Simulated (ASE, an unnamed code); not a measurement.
## Relaxing Sn(100)/TiO2(100) interface (220 atoms)

Wanted: the relaxed structure of Sn(100)/TiO2(100) interface (220 atoms) and its electronic structure.

Method: Kohn-Sham DFT, PBEsol, PAW (set soft_2), plane waves, in the unnamed code.

## (1) The structure

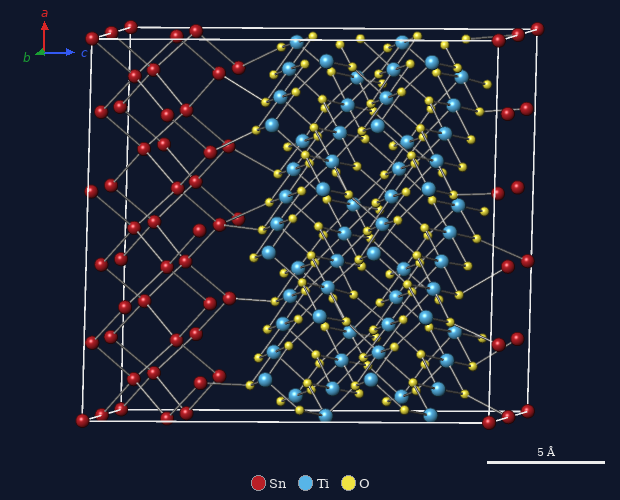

The cell as given, from the side, with the c axis across the page (tin red, titanium blue, oxygen yellow). Bonds to atoms that aren't drawn are left out. Some periodic images of atoms are drawn too.

The cell holds 220 atoms: 40 Sn, 60 Ti and 120 O. Its edges and angles: a = 16.544 Å, b = 12.978 Å, c = 17.521 Å, α = 90.0°, β = 90.0°, γ = 101.3°. It derives from Sn and TiO2. Diamond-structure Sn(100), 2 repeat layers, 10 surface cells, strained +0.00 and +0.00 %; rutile TiO2(100), 2 layers, 15 cells, +0.92 and +2.22 %; outer planes 2.04 Å apart and 2.04 Å at the second interface of the periodic stack; not relaxed, displaced by a Gaussian of 0.02 Å. Regions: Sn, 40 atoms (40 Sn); TiO2, 180 atoms (60 Ti and 120 O).

Limits known from the start: The host structure and its lattice constant were typed by rule, without a check against the phase diagram. The main run has no spin polarisation, so moments on Ti can't form in it, and no Hubbard term. The Brillouin zone is sampled at Γ only, in a cell whose shortest periodic width is 13 Å.

## (2) Single point at the start

The forces at the start show how far the geometry lies from a minimum of this functional.

Contents of input.yaml:

```yaml
crystal:
  lattice:
    - [16.5438, 0.0, 0.0]
    - [-2.54519, 12.72598, 0.0]
    - [0.0, 0.0, 17.52088]
  atoms:
    - { symbol: Sn, position: [0.59742, 0.89833, 0.99867] }
    - { symbol: Sn, position: [0.49836, 0.74737, 0.09218] }
    - { symbol: Sn, position: [0.59957, 0.64697, 0.18703] }
    - { symbol: Sn, position: [0.69855, 0.80004, 0.27962] }
    - { symbol: Sn, position: [0.79969, 0.69922, 0.99927] }
    - { symbol: Sn, position: [0.69893, 0.55031, 0.09265] }
    - { symbol: Sn, position: [0.79776, 0.44898, 0.18519] }
    - { symbol: Sn, position: [0.89919, 0.59448, 0.27673] }
    - { symbol: Sn, position: [0.19875, 0.79906, 0.00081] }
    - { symbol: Sn, position: [0.09969, 0.64789, 0.09103] }
    - { symbol: Sn, position: [0.19874, 0.54712, 0.18442] }
    - { symbol: Sn, position: [0.29976, 0.69706, 0.2783] }
    - { symbol: Sn, position: [0.39711, 0.59713, 0.99942] }
    - { symbol: Sn, position: [0.2978, 0.44841, 0.09369] }
    - { symbol: Sn, position: [0.39892, 0.34859, 0.18264] }
    - { symbol: Sn, position: [0.49999, 0.4964, 0.27845] }
    - { symbol: Sn, position: [0.59832, 0.39685, 0.99952] }
    - { symbol: Sn, position: [0.49911, 0.24751, 0.09387] }
    - { symbol: Sn, position: [0.60157, 0.15153, 0.18423] }
    - { symbol: Sn, position: [0.69954, 0.29896, 0.27661] }
    - { symbol: Sn, position: [0.798, 0.19979, 0.99835] }
    - { symbol: Sn, position: [0.69572, 0.04822, 0.09402] }
    - { symbol: Sn, position: [0.79967, 0.94648, 0.18555] }
    - { symbol: Sn, position: [0.89853, 0.09841, 0.27767] }
    - { symbol: Sn, position: [0.00056, 0.49962, 0.0007] }
    - { symbol: Sn, position: [0.89975, 0.34775, 0.09215] }
    - { symbol: Sn, position: [0.99873, 0.24848, 0.18499] }
    - { symbol: Sn, position: [0.10053, 0.39838, 0.27767] }
    - { symbol: Sn, position: [0.19888, 0.29777, 0.999] }
    - { symbol: Sn, position: [0.10071, 0.15026, 0.09306] }
    - { symbol: Sn, position: [0.20018, 0.04789, 0.18464] }
    - { symbol: Sn, position: [0.29839, 0.19791, 0.27856] }
    [... 182 atom lines left out ...]
    - { symbol: Ti, position: [0.11024, 0.95804, 0.70413] }
    - { symbol: Ti, position: [0.01159, 0.75457, 0.83322] }
    - { symbol: O, position: [0.02949, 0.89261, 0.78195] }
    - { symbol: O, position: [0.92281, 0.81424, 0.88358] }
    - { symbol: O, position: [0.92903, 0.69531, 0.75596] }
    - { symbol: O, position: [0.09013, 0.81668, 0.65205] }
kpoints:
  mp_grid: { grid: [1, 1, 1] }
hamiltonian:
  xc: pbesol
scf:
  occupations: { method: gaussian, width: 0.05 }
output:
  forces: true
```

Launch:

```
dft run input.yaml --threads 8 --pin off --max-ram 15872MiB --backend cpu --events-out ev --progress --plain --runs-dir out
```

Numbers of over 12 decimals in the logs are rounded to 6 here.

What it wrote:

```text
Engine: dft, aarch64-unknown-linux-gnu
Pseudopotentials: kind: paw
Pseudopotential: Sn, paw, valence charge 14, recommended cutoff 420 eV (normal), Sn.paw
Pseudopotential: Ti, paw, valence charge 12, recommended cutoff 420 eV (normal), Ti.paw
Pseudopotential: O, paw, valence charge 6, recommended cutoff 420 eV (normal), O.paw
[... 3 lines on functional and potentials left out ...]
Crystal: 220 atoms, lattice volume = 3688.777 Å³
Basis set: ecut = 420 eV, 72203 PW (Γ), exchange–correlation on 240×180×240 points (8 copies of the dense FFT grid, shifted against one another)
Bands: 1220, of which v1, the nominal top of the filled ones, is band 1000 counted from 1 (999 counted from 0)
Symmetry: 1 space group operations
Space group: P1 (ITA 1), of the structure as read, at distance tolerance 1.5e-4 Å
k-points: 1
[... 10 lines on functional and potentials left out ...]
Initial density: superposition of atomic densities (neutral atoms: chi_scale 0, normalization atom), corrected by the library's trained network
Initial wavefunctions: pseudopotential atomic-orbital guess
Functional: x = pbesol(κ = 0.804, μ = 0.123457), c = pbesol(β = 0.046)
SCF iter   1: F=—  HF=-453919.771408 eV  |F-HF|=—  |Δ(HF+E_count)|=         —  Δρ=1.52e-2  dr2=3.42e1  ethr=1.77e-3  ⟨swp⟩=6.0  Hψ=4938  notcnv=0
preconditioner: auto → LDOS  [metal: Δε(μ)=0.032 eV  Ē_g=12.386 eV  σ=0.050 eV  W_gap=0.35  n_scr=938 (ndim 8)  ℏωp=23.8 eV  f_vac=0.123  D(μ)=53.23/eV (n_scr^D=268)  β→1.0]
SCF iter   2: F=—  HF=-453922.498435 eV  |F-HF|=—  |Δ(HF+E_count)|=    2.73e0  Δρ=3.03e-2  dr2=3.60e1  ethr=1.71e-3  ⟨swp⟩=2.0  Hψ=1999  notcnv=0  defer=184
SCF iter   3: F=—  HF=-453916.714064 eV  |F-HF|=—  |Δ(HF+E_count)|=    5.78e0  Δρ=1.23e-2  dr2=7.69e0  ethr=1.71e-3  ⟨swp⟩=2.0  Hψ=1441  notcnv=0  defer=175
SCF iter   4: F=—  HF=-453916.160128 eV  |F-HF|=—  |Δ(HF+E_count)|=   5.54e-1  Δρ=8.88e-3  dr2=3.40e0  ethr=3.84e-4  ⟨swp⟩=8.0  Hψ=1698  notcnv=0  defer=177
SCF iter   5: F=—  HF=-453915.710174 eV  |F-HF|=—  |Δ(HF+E_count)|=   4.50e-1  Δρ=2.15e-3  dr2=2.82e-1  ethr=1.70e-4  ⟨swp⟩=2.0  Hψ=1618  notcnv=0  defer=176
SCF iter   6: F=—  HF=-453915.688631 eV  |F-HF|=—  |Δ(HF+E_count)|=   2.15e-2  Δρ=1.02e-3  dr2=9.45e-2  ethr=1.41e-5  ⟨swp⟩=2.0  Hψ=1533  notcnv=0  defer=176
SCF iter   7: F=—  HF=-453915.683521 eV  |F-HF|=—  |Δ(HF+E_count)|=   5.11e-3  Δρ=6.92e-4  dr2=3.38e-2  ethr=4.72e-6  ⟨swp⟩=2.0  Hψ=1520  notcnv=0  defer=176
SCF iter   8: F=—  HF=-453915.680003 eV  |F-HF|=—  |Δ(HF+E_count)|=   3.52e-3  Δρ=3.34e-4  dr2=1.18e-2  ethr=1.69e-6  ⟨swp⟩=2.0  Hψ=1462  notcnv=0  defer=176
SCF iter   9: F=—  HF=-453915.679328 eV  |F-HF|=—  |Δ(HF+E_count)|=   6.75e-4  Δρ=1.60e-4  dr2=1.77e-3  ethr=5.91e-7  ⟨swp⟩=2.0  Hψ=1241  notcnv=0  defer=176
SCF iter  10: F=—  HF=-453915.679264 eV  |F-HF|=—  |Δ(HF+E_count)|=   6.42e-5  Δρ=8.88e-5  dr2=5.31e-4  ethr=8.85e-8  ⟨swp⟩=2.0  Hψ=1469  notcnv=0  defer=176
SCF iter  11: F=—  HF=-453915.679272 eV  |F-HF|=—  |Δ(HF+E_count)|=   8.42e-6  Δρ=5.43e-5  dr2=2.49e-4  ethr=2.66e-8  ⟨swp⟩=2.0  Hψ=1525  notcnv=0  defer=176
SCF iter  12: F=—  HF=-453915.679185 eV  |F-HF|=—  |Δ(HF+E_count)|=   8.73e-5  Δρ=2.64e-5  dr2=5.13e-5  ethr=1.24e-8  ⟨swp⟩=2.0  Hψ=1383  notcnv=0  defer=176
SCF iter  13: F=—  HF=-453915.679927 eV  |F-HF|=—  |Δ(HF+E_count)|=   7.42e-4  Δρ=1.59e-5  dr2=1.52e-5  ethr=2.57e-9  ⟨swp⟩=2.0  Hψ=1981  notcnv=0  defer=176
SCF iter  14: F=—  HF=-453915.679926 eV  |F-HF|=—  |Δ(HF+E_count)|=   7.95e-7  Δρ=9.79e-6  dr2=5.30e-6  ethr=7.60e-10  ⟨swp⟩=2.0  Hψ=1556  notcnv=0  defer=176
SCF iter  15: F=—  HF=-453915.679926 eV  |F-HF|=—  |Δ(HF+E_count)|=   4.69e-7  Δρ=4.03e-6  dr2=8.96e-7  ethr=2.65e-10  ⟨swp⟩=2.0  Hψ=1529  notcnv=0  defer=176
SCF iter  16: F=—  HF=-453915.679926 eV  |F-HF|=—  |Δ(HF+E_count)|=   3.23e-8  Δρ=2.55e-6  dr2=3.51e-7  ethr=4.48e-11  ⟨swp⟩=2.0  Hψ=1525  notcnv=0  defer=176
SCF iter  17: F=—  HF=-453915.679926 eV  |F-HF|=—  |Δ(HF+E_count)|=   1.83e-8  Δρ=1.64e-6  dr2=1.48e-7  ethr=1.76e-11  ⟨swp⟩=2.0  Hψ=1558  notcnv=0  defer=176
SCF iter  18: F=-453915.679926 eV  HF=-453915.679926 eV  |F-HF|=3.82e-8  |Δ(HF+E_count)|=   7.10e-9  Δρ=8.15e-7  dr2=4.56e-8  ethr=5.00e-12  ⟨swp⟩=3.0  Hψ=2699  notcnv=0
SCF 1 converged in 18 iterations: F = -453915.679926 eV  dr2 = 4.56e-8
  greatest PAW one-centre occupation: 0.999 electrons in one spin orbital (limit 2), on the Ti atom at site 166 (counted from 0), in its partial waves of l = 0
SCF converged after 18 iterations
Free energy (F): -453915.679926 eV
Harris-Foulkes:  -453915.679926 eV  (|F-HF|=3.82e-8)
Internal energy: -453915.581596 eV  (E = F + TS)
E sigma→0 (E₀):  -453915.630761 eV
Entropy (-TS):   -0.098330 eV (-0.447 meV/atom)
Fermi energy:    7.875573 eV
--- Per-component energies (eV) ---
  E_band       = -20803.528841
  E_kinetic    = 44563.216463
  E_local      = -303225.654310  (includes V_loc(G=0)·N_el)
  E_nonlocal   = 4829.965945
  E_hartree    = 141889.079081
  E_xc         = -29679.176454
  E_vxc        = -22337.811444  (∫ρ·V_xc dr)
  E_paw        = -242046.061236  (= ΣΔE_a)
  E_vpaw       = -28411.713656  (= ΣTr[D̂ρ^β])
  E_aug_tail   = 0.301347  (compensation charges beyond the density's cutoff)
  E_ewald      = -70271.243629
  E_core_change = 23.991198  (= ΣΔE_core)
  E_smearing   = -0.098330  (= −TS)
  E_closure    = -0.000000  (closes the sum)
  Σ components = -453915.679926   (vs F -453915.679926, Δ=0.00e0)
--- Forces (eV/Å), atoms counted from 1 ---
  atom   1  Sn    -0.06729597    -0.24989544    -0.48845659
  atom   2  Sn     0.00986693     0.11477339    -0.04138293
  atom   3  Sn     0.17611573    -0.08209963    -0.14692016
  atom   4  Sn    -0.47741178     0.46012787     0.61951397
  atom   5  Sn     0.07863569     0.04564530    -0.53538360
  atom   6  Sn    -0.07571992    -0.26416556    -0.35513861
  atom   7  Sn     0.06633706     0.20209193    -0.27420919
  atom   8  Sn     0.42734626    -0.07452517     0.81470631
  atom   9  Sn    -0.46996708     0.36509535    -0.76960852
  atom  10  Sn     0.23122574    -0.09053950     0.38413051
  atom  11  Sn    -0.10407086     0.10361254     0.33840497
  atom  12  Sn    -0.00880136     0.00313262     0.47004013
  atom  13  Sn     0.15513153    -0.43901436    -0.69597130
  atom  14  Sn     0.04219211     0.28755840    -0.21825125
[...]
atom 219  O      0.06340804    -0.24859576    -0.05411015
  atom 220  O      0.23068360     0.00051245     0.19358296
  max |Σ_I F_I| component: 3.26e-5 eV/Å
```

Wall time 3 min (8 threads of Arm Neoverse V1, shared host); peak memory 8.7 GiB.

Read from the output:

```yaml
free_energy: -453915.6799 eV
free_energy_per_atom: -2063.2531 eV/atom
scf_cycles: 18
r_m_s_force_component: 0.8505 eV/Å
longest_force: 3.917 eV/Å
fermi_energy: 7.876 eV
```

The r.m.s. force component of 0.85 eV/Å sets the starting point.

Length of the force by element:

```tsv
element	coordination	atoms	mean length of the force (eV/Å)	spread	least	most
O	all	120	0.976	0.577	0.0688	2.37
Sn	all	40	0.587	0.266	0.122	1.10
Ti	all	60	1.88	1.25	0.274	3.92
```

(Part 1 of 2 ends here.)

[Logs are printed without paths, hosts, clocks, repeated set-up lines and the standing remarks that a program may print on its own settings, such as how far it seeks lower states.]

[Hosts, paths, dates, database ids (printed as entryN), source tags and the programs' standing remarks are cut or masked in the printed files.]
